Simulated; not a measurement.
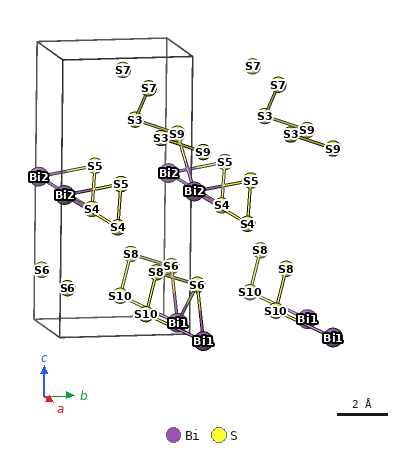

Solid BiS₄ (a generated structure, set up in P1) (coarse preliminary run), before the relaxation. The picture is a ball-and-stick view of the cell of the calculation, repeated 2 × 2 × 1 with one cell outlined, seen slightly off an axis.

Level of theory: DFT PBE, scalar-relativistic, plane waves, PAW.

Input file:
```yaml
crystal:
  lattice:
    - [4.9004549609, 0.0, 0.0]
    - [0.180044812, 5.2779929209, 0.0]
    - [0.6026872179, -0.0026926577, 11.3450515213]
  atoms:
    - { symbol: Bi, position: [0.8433344909, 0.9386473908, 0.0311014814] }
    - { symbol: Bi, position: [0.0815834673, 0.0083121805, 0.5187939367] }
    - { symbol: S, position: [0.8815143998, 0.5859074577, 0.769748586] }
    - { symbol: S, position: [0.6833669829, 0.3005286499, 0.4384789213] }
    - { symbol: S, position: [0.3909742028, 0.3796376262, 0.5739885684] }
    - { symbol: S, position: [0.2078817085, 0.0135269829, 0.1913989782] }
    - { symbol: S, position: [0.1600387809, 0.6314769611, 0.9004670667] }
    - { symbol: S, position: [0.3494267351, 0.669711921, 0.2495359355] }
    - { symbol: S, position: [0.7625352307, 0.9370561507, 0.7066607326] }
    - { symbol: S, position: [0.6393440013, 0.5351946791, 0.1198257934] }
basis:
  ecutwfc: 420
kpoints:
  mp_grid: { grid: [4, 4, 2] }
hamiltonian:
  xc: pbe
scf:
  occupations: { method: gaussian, width: 0.1 }
  lower_state_search: "off"
output:
  forces: true
  stress: true
  eigenvalues: true
relax:
  adjacent_minimum: "off"
  f_tol: 0.04
  max_steps: 70
  cell: { stress_tol: 0.4 }
```

Command:
```bash
dft run input.yaml --threads 1 --pin off --max-ram 2560MiB --backend cpu --events-out ev --progress --plain --runs-dir out
```

**What does the optimiser find from here?**

The energy falls by 6.7 meV per atom in 15 accepted moves (19 points after the start). The largest force component goes from 0.028 to 0.032 eV/Å. The pressure goes from 0.26 to 0.06 GPa. The line search rejected the trial steps at points 8, 14, 16 of the run, counted from 0. At 1 point the geometry stayed and the basis and grid were re-selected for the new cell (energy shift of 0.5 meV per atom at most each time). Bi1 moves most relative to the cell: 0.58 Å roughly along [−2 −1 0]. By element the largest moves are Bi 0.58 Å, S 0.49 Å. The volume changes by +3.1 %, with a 4.900 → 4.483 Å (−8.5 %), b 5.281 → 5.685 Å (+7.6 %), c 11.361 → 12.074 Å (+6.3 %), α 89.9° → 92.9°, β 87.0° → 89.7°, γ 88.0° → 79.8°. Some distances before and after: Bi2–S4 3.454 → 3.134 Å, Bi1–S6 3.534 → 3.253 Å, Bi2–S9 2.612 → 2.673 Å, Bi1–S6 (another image) 2.657 → 2.688 Å. Bond angles that change, for instance: Bi2–S5–S4 94.0° → 82.8°, S5–Bi2–S9 105.0° → 114.1°, Bi2–S4–S5 109.6° → 101.2°. The space group stays P1 (No. 1).

History of the run:

```json
{"step": "0", "E − E(0), meV/atom": "0.00", "largest force component, eV/Å": "0.0281", "pressure, GPa": "0.26", "volume, Å³/atom": "29.343", "note": ""}
{"step": "1", "E − E(0), meV/atom": "-1.13", "largest force component, eV/Å": "0.0808", "pressure, GPa": "0.01", "volume, Å³/atom": "30.240", "note": ""}
{"step": "2", "E − E(0), meV/atom": "-1.68", "largest force component, eV/Å": "0.0750", "pressure, GPa": "-0.05", "volume, Å³/atom": "30.794", "note": ""}
{"step": "3", "E − E(0), meV/atom": "-2.10", "largest force component, eV/Å": "0.0378", "pressure, GPa": "-0.03", "volume, Å³/atom": "30.985", "note": ""}
{"step": "4", "E − E(0), meV/atom": "-2.42", "largest force component, eV/Å": "0.0325", "pressure, GPa": "0.01", "volume, Å³/atom": "31.115", "note": ""}
{"step": "5", "E − E(0), meV/atom": "-2.82", "largest force component, eV/Å": "0.0405", "pressure, GPa": "-0.01", "volume, Å³/atom": "31.232", "note": ""}
{"step": "6", "E − E(0), meV/atom": "-2.85", "largest force component, eV/Å": "0.1613", "pressure, GPa": "-0.08", "volume, Å³/atom": "31.384", "note": ""}
{"step": "7", "E − E(0), meV/atom": "-3.53", "largest force component, eV/Å": "0.0791", "pressure, GPa": "0.04", "volume, Å³/atom": "31.201", "note": ""}
{"step": "8", "E − E(0), meV/atom": "-2.37", "largest force component, eV/Å": "0.1930", "pressure, GPa": "-0.18", "volume, Å³/atom": "30.973", "note": "rejected"}
{"step": "9", "E − E(0), meV/atom": "-4.18", "largest force component, eV/Å": "0.0387", "pressure, GPa": "0.05", "volume, Å³/atom": "31.090", "note": ""}
{"step": "10", "E − E(0), meV/atom": "-4.40", "largest force component, eV/Å": "0.0606", "pressure, GPa": "-0.08", "volume, Å³/atom": "31.070", "note": ""}
{"step": "11", "E − E(0), meV/atom": "-4.65", "largest force component, eV/Å": "0.0558", "pressure, GPa": "-0.04", "volume, Å³/atom": "31.032", "note": ""}
{"step": "12", "E − E(0), meV/atom": "-5.04", "largest force component, eV/Å": "0.0469", "pressure, GPa": "-0.01", "volume, Å³/atom": "30.912", "note": ""}
{"step": "13", "E − E(0), meV/atom": "-5.39", "largest force component, eV/Å": "0.0653", "pressure, GPa": "0.02", "volume, Å³/atom": "30.750", "note": ""}
{"step": "14", "E − E(0), meV/atom": "-5.06", "largest force component, eV/Å": "0.1454", "pressure, GPa": "0.06", "volume, Å³/atom": "30.436", "note": "rejected"}
{"step": "15", "E − E(0), meV/atom": "-5.60", "largest force component, eV/Å": "0.0952", "pressure, GPa": "0.02", "volume, Å³/atom": "30.564", "note": ""}
{"step": "16", "E − E(0), meV/atom": "-5.35", "largest force component, eV/Å": "0.2109", "pressure, GPa": "0.07", "volume, Å³/atom": "30.347", "note": "rejected"}
{"step": "17", "E − E(0), meV/atom": "-6.10", "largest force component, eV/Å": "0.0637", "pressure, GPa": "-0.08", "volume, Å³/atom": "30.381", "note": ""}
{"step": "18", "E − E(0), meV/atom": "-6.23", "largest force component, eV/Å": "0.0317", "pressure, GPa": "0.03", "volume, Å³/atom": "30.244", "note": ""}
{"step": "19", "E − E(0), meV/atom": "-6.74", "largest force component, eV/Å": "0.0315", "pressure, GPa": "0.06", "volume, Å³/atom": "30.244", "note": "same geometry, new basis"}
```

The structure at the end:

```
CELL_PARAMETERS angstrom
4.46724 0.35900 -0.09367
0.55078 5.65590 -0.16101
0.33237 -0.29742 12.06604
ATOMIC_POSITIONS crystal
Bi 0.74099 0.89042 0.03763
Bi 0.16959 0.03393 0.54565
S 0.91120 0.65924 0.75805
S 0.69218 0.23587 0.43044
S 0.41172 0.41988 0.55725
S 0.13888 0.96460 0.19582
S 0.16410 0.65483 0.90234
S 0.34482 0.63803 0.24616
S 0.77964 0.00874 0.71097
S 0.64688 0.49445 0.11569
```

After the run, drawn alike:

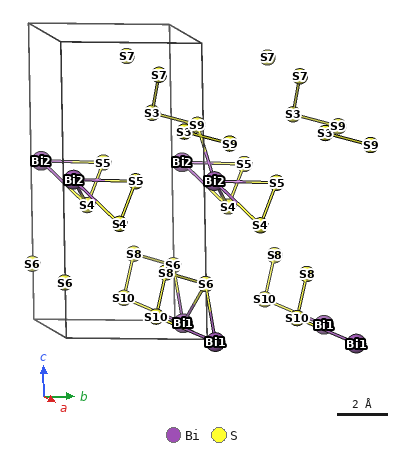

Time and hardware: the PBE cell relaxation behind this (10 atoms in its input) needed 9.2 min (wall time) on one thread of Arm Neoverse V1, with a peak memory of 0.54 GiB. The host was shared, and the program was a development build.
